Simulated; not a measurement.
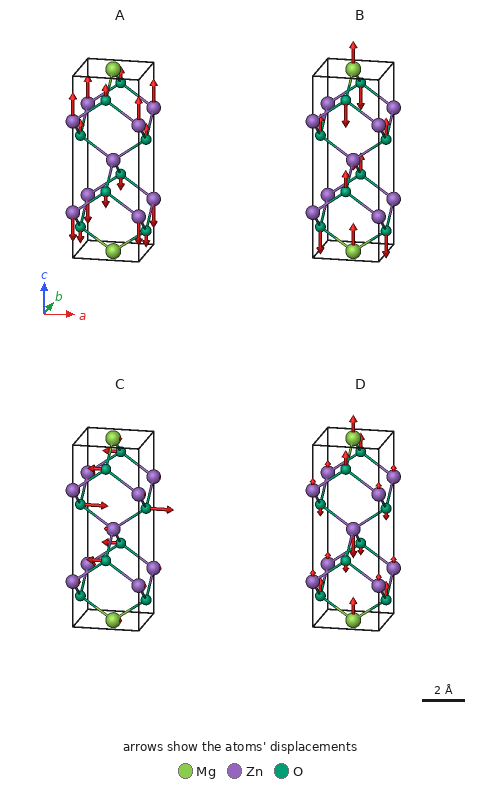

Four optical modes of crystalline MgZn$_{3}$O$_{4}$ (a generated structure) at the zone centre, in no order (one member of each degenerate set). The red arrows give the relative displacements of the atoms. The picture is a ball-and-stick view of the cell of the calculation, seen slightly off an axis.

All numbers below come from DFT PBE, scalar-relativistic, plane waves, PAW. (plane-wave cutoff 420 eV; k-point mesh 8 × 8 × 4; occupations fixed; no spin polarisation)

Frequencies are those without the non-analytic (LO–TO) term.

### Rank the modes by frequency, softest first.

A (172 cm⁻¹), D (200 cm⁻¹), C (429 cm⁻¹), B (576 cm⁻¹). A, A₁: The Mg atoms stay at rest; all motion is along c; atoms of one kind move against one another, with no net shift of any sublattice; the kinetic energy is shared as Zn 88 %, O 12 %. D, B₂: All motion is along c; the kinetic energy is shared as Zn 72 %, O 16 %, Mg 12 %. C, E: All motion is along a; it stretches short O–Zn bonds (2.00 Å); the kinetic energy is shared as O 90 %, Zn 9 %, Mg 1 %. B, B₂: All motion is along c; the kinetic energy is shared as O 68 %, Mg 29 %, Zn 3 %.

Run time: the PBE phonon run behind this took 25 min (wall time) on one thread of Intel Xeon 6975P-C (Granite Rapids), with a peak memory of 2.1 GiB. The command was `dft run input.yaml --threads 1 --pin off --max-ram 2560MiB --backend cpu --events-out ev --progress --plain --runs-dir out`. The host was shared, and the program was a development build.
